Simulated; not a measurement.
CrI₃

The calculation's input:

```
crystal:
  lattice:
    - [5.5492397566, 0.0, 0.0]
    - [0.0, 5.5492397566, 0.0]
    - [0.0, 0.0, 5.5492397566]
  atoms:
    - { symbol: Cr, position: [0.0, 0.0, 0.0], spin: 3.67 }
    - { symbol: I, position: [0.5, 0.0, 0.0] }
    - { symbol: I, position: [0.0, 0.0, 0.5] }
    - { symbol: I, position: [0.0, 0.5, 0.0] }
basis:
  ecutwfc: 420
  ecutrho_ratio: 4
kpoints:
  mp_grid: { grid: [6, 6, 6] }
  band_path:
    path:
      - [[0.0, 0.0, 0.0], [0.0, 0.5, 0.0], [0.5, 0.5, 0.0], [0.0, 0.0, 0.0], [0.5, 0.5, 0.5], [0.0, 0.5, 0.0]]
      - [[0.5, 0.5, 0.5], [0.5, 0.5, 0.0]]
    npoints: 14
hamiltonian:
  xc: pbe
scf:
  occupations: { method: gaussian, width: 0.05 }
  lower_state_search: "off"
  n_extra_bands: 18
output:
  forces: true
  stress: true
  eigenvalues: true
  populations: true
  dos: { projected: true, de: 0.02, nscf_kmesh: { grid: [9, 9, 9] } }
  bader: true
  write_density: true
  write_potential: true
  elf: true
  volumetric_format: npy
magnetization:
  spin_polarized: true
checkpoint:
  read: start.run
  write: ck
  compress: false
  write_wavefunctions: false
  write_every: 100000
```

Command:

```sh
dft run input.yaml --threads 2 --pin off --max-ram 2662MiB --backend cpu --events-out ev --progress --plain --runs-dir out
```

Below, planes, directions and counts refer to the conventional cell (a = 5.55 Å, b = 5.55 Å, c = 5.55 Å, α = 90.00°, β = 90.00°, γ = 90.00°).

Space group Pm-3m; started from the ReO3 prototype, which need not be the ambient phase; spin-polarised.

Level of theory: DFT PBE, scalar-relativistic, plane waves, PAW.

In a PAW calculation such maps are meaningful between the atoms, not at the nuclei.

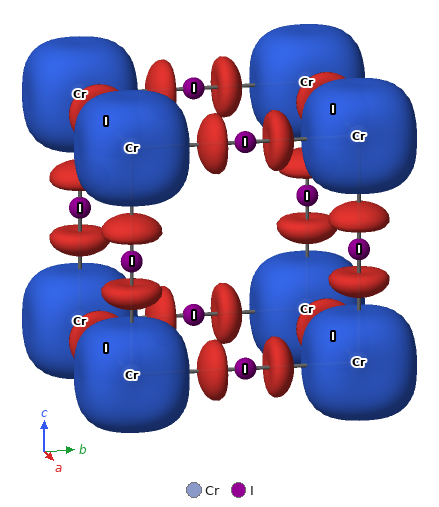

Figure 1. Isosurfaces of the magnetisation density (up minus down) at +0.02 (blue) and −0.02 e/Å³ (red), seen slightly off an axis. Sticks mark near contacts.

**Where is the spin, and how is it ordered?**

The largest spin moments sit on Cr: +3.3 μB in one cell of 4 atoms, with smaller moments on other sites: I (up to −0.09 μB): parallel main moments, as the calculation's own cell holds one site of this kind. The cell of the calculation (4 atoms) carries 3.2 μB of net spin moment.

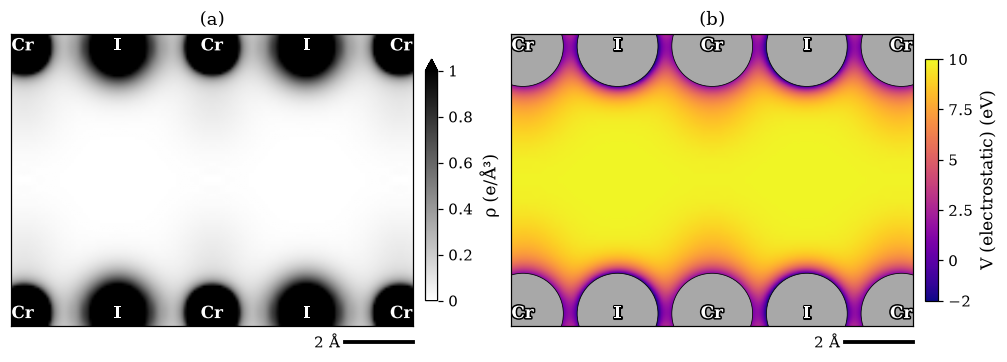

Figure 2. (a) valence electron density; (b) electrostatic potential (local pseudopotential plus Hartree) felt by an electron on the (101) plane of the conventional cell. Grey discs cover the atomic cores in the potential map.

**What do the fields say about this system?**

Atoms in the plane: Cr and I. Cr–I (2.77 Å): ρ at the midpoint is about 0.34 e/Å³, with its minimum of 0.27 e/Å³ about 1.2 Å from Cr. The density dies away to nearly zero in the voids. Outside the cores the potential energy rises away from the atoms and is highest about 3.6 Å from the nearest atoms; its zero is arbitrary.

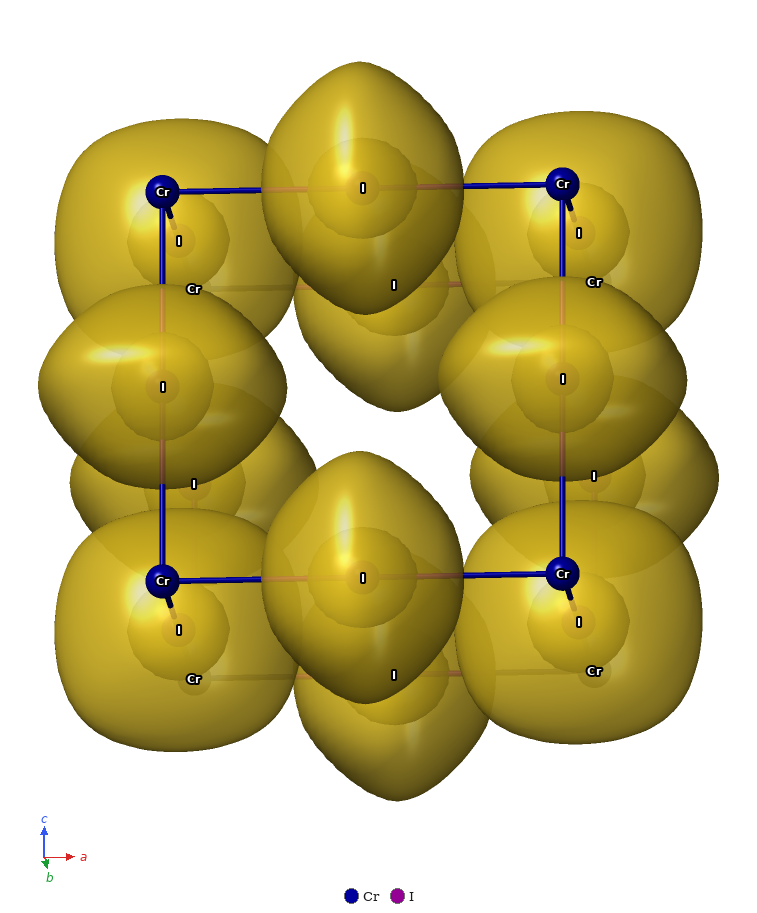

Figure 3. Isosurface of the ELF at 0.55 (yellow), seen at an oblique angle. Only the valence region is drawn (cores and ρ < 0.01 e/Å³ removed). Sticks mark near contacts.

**Describe the localisation domains.**

The surface consists of three regions wrapped around I (the valence shell of each), counted in one cell of 4 atoms. Regions shared between cells count once. Profiles from the grid: Cr–I (2.77 Å): the ELF peaks at about 0.70 in the valence shell of I, 1.2 Å from its nucleus, and is about 0.55 at the midpoint.

**What Bader charges does the calculation give?**

Electrons move from Cr towards I. Bader charges: Cr +1.07 and I −0.36 e.

**Does the calculation give a band gap?**

It has no gap at the Fermi level in this calculation; for some compounds with open d or f shells that is a failure of the functional, or of the magnetic order tried, and not a property.

Run time: the run behind this (4 atoms in its input, 3 SCF iterations) needed 51 s on 2 threads of Arm Neoverse V2, with a peak memory of 0.96 GiB. The host was shared with other jobs. The program was a development build.
